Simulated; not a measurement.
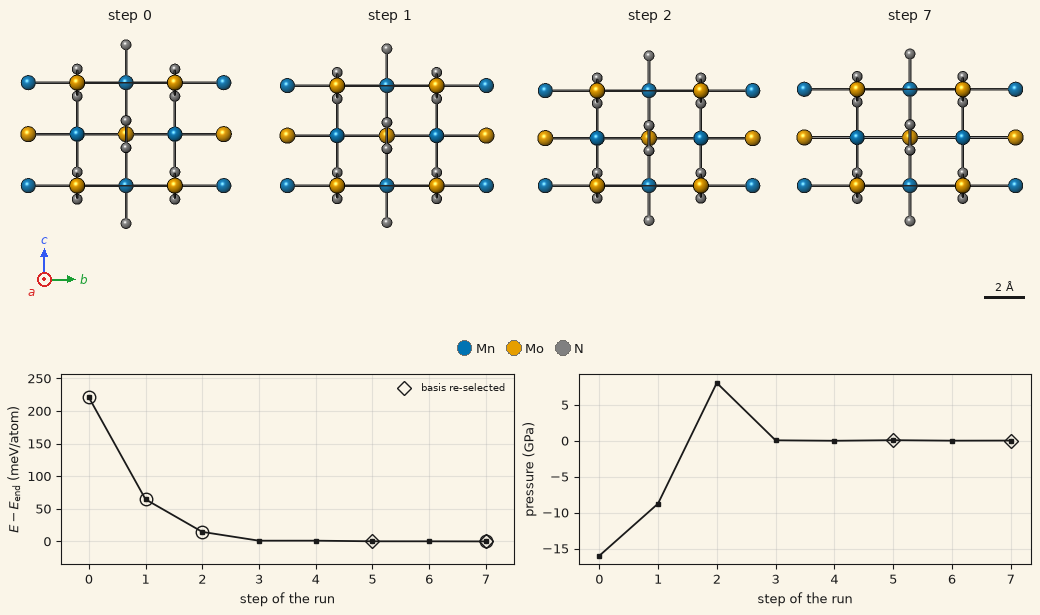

Frames of a relaxation of crystalline MnMoN2 (a generated structure, set up in Immm) (coarse preliminary run), marked on the history of the run. A ball-and-stick model of the conventional cell (2 times the calculation's cell), seen along the a axis. Lengths and directions refer to the drawn axes.

The calculation used an electronic-structure code, DFT PBE, scalar-relativistic, plane waves, PAW. Settings: plane-wave cutoff 420 eV; k-point mesh 6 × 6 × 6; occupations gaussian; smearing width 0.1 eV; collinear spin; cell and atoms relaxed; force threshold 0.04 eV/Å; at most 70 steps.

**What happens along the run?**

The largest moves relative to the cell, 0.005 Å, are those of N atoms. Mn and Mo stay in place. The volume changes by −7.0 %, with a 4.409 → 4.051 Å (−8.1 %), b 4.943 → 5.344 Å (+8.1 %), c 5.208 → 4.875 Å (−6.4 %). Among the contacts that change: Mn–Mo 2.472 → 2.672 Å, Mo–N 2.309 → 2.127 Å, Mn–N 1.916 → 1.788 Å, N–N 1.376 → 1.298 Å. The space group stays Immm (No. 71). The energy falls by 221 meV per atom in 5 accepted moves (7 points after the start). Largest force component: 1.9 eV/Å at the start, 0.0023 eV/Å at the end. The pressure goes from −16.01 to 0.04 GPa. At 2 points the geometry stayed and the basis and grid were re-selected for the new cell (energy shift of 0.9 meV per atom at most each time). From step 0 to 1: volume −5.9 %, energy −157 meV per atom. From step 1 to 2: volume −6.1 %, energy −49.9 meV per atom. From step 2 to 7: volume +5.2 %, energy −14.6 meV per atom.

Run time: the PBE cell relaxation behind this (4 atoms in its input) took 46 s on one thread of Intel Xeon 6975P-C (Granite Rapids), with a peak memory of 0.48 GiB. The command was `dft run input.yaml --threads 1 --pin off --max-ram 2560MiB --backend cpu --events-out ev --progress --plain --runs-dir out`. The host was shared, so the time is rough. The program was a development build.
